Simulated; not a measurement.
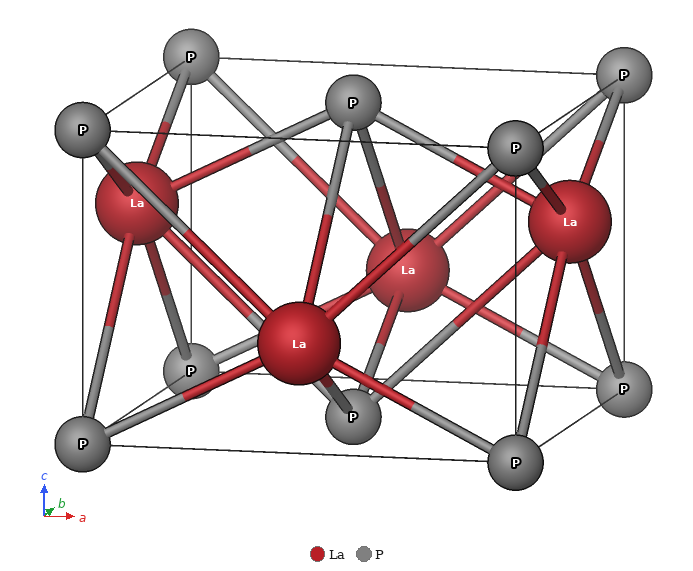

An orthographic ball-and-stick view of the structure, slightly off an axis. One simulation cell is framed, with atoms on its boundary repeated.

Input file:
```yaml
crystal:
  lattice:
    - [5.216194503, 0.0, 0.0]
    - [0.0, 5.216194503, 0.0]
    - [0.0, 0.0, 3.7252907628]
  atoms:
    - { symbol: La, position: [0.5, 0.0, 0.3497536863] }
    - { symbol: La, position: [0.0, 0.5, 0.6502463137] }
    - { symbol: P, position: [0.0, 0.0, 0.0] }
    - { symbol: P, position: [0.5, 0.5, 0.0] }
basis:
  ecutwfc: 420
  ecutrho_ratio: 4
kpoints:
  mp_grid: { grid: [8, 8, 10] }
  band_path:
    path:
      - [[0.0, 0.0, 0.0], [0.0, 0.5, 0.0], [0.5, 0.5, 0.0], [0.0, 0.0, 0.0], [0.0, 0.0, 0.5], [0.0, 0.5, 0.5], [0.5, 0.5, 0.5], [0.0, 0.0, 0.5]]
      - [[0.0, 0.5, 0.0], [0.0, 0.5, 0.5]]
      - [[0.5, 0.5, 0.0], [0.5, 0.5, 0.5]]
    npoints: 14
hamiltonian:
  xc: pbe
scf:
  occupations: { method: gaussian, width: 0.05 }
  n_extra_bands: 17
output:
  forces: true
  stress: true
  eigenvalues: true
  populations: true
  hubbard: { sites: [{ species: La, l: f }] }
  dos: { projected: true, de: 0.02, nscf_kmesh: { grid: [12, 12, 15] } }
  bader: true
  write_density: true
  write_potential: true
  elf: true
  volumetric_format: npy
```
Run as:
```sh
dft run input.yaml --threads 2 --pin off --max-ram 2662MiB --backend cpu --events-out ev --progress --plain --runs-dir out
```

The numbers come from an electronic-structure code, DFT PBE, scalar-relativistic, plane waves, PAW, using 420 eV cutoff, an 8×8×10 k-point mesh, Gaussian smearing of 0.05 eV, no spin polarisation.

What are the atomic charges by Bader's partition?

La +1.49 e; P -1.49 e.

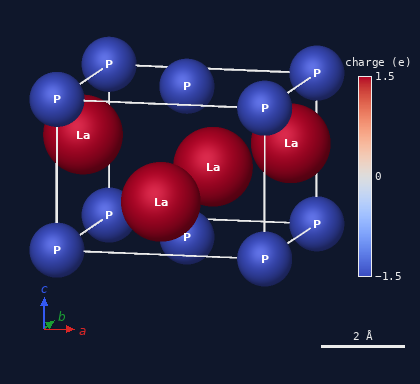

The atoms coloured by those charges.

The initial geometry was a structure type filled with these elements by a generator (whether the compound takes this form wasn't checked). Earlier steps of the study, as a rule a relaxation of our own, may have changed the cell and positions, so they can lie some per cent off the listed ones. A calculation with the program used it as input.

Run time: the PBE single point behind this (4 atoms in its input) needed 32 s of wall time on 2 threads of Arm Neoverse V2, with a peak memory of 0.68 GiB. The host was shared with other jobs. The program was a development build.
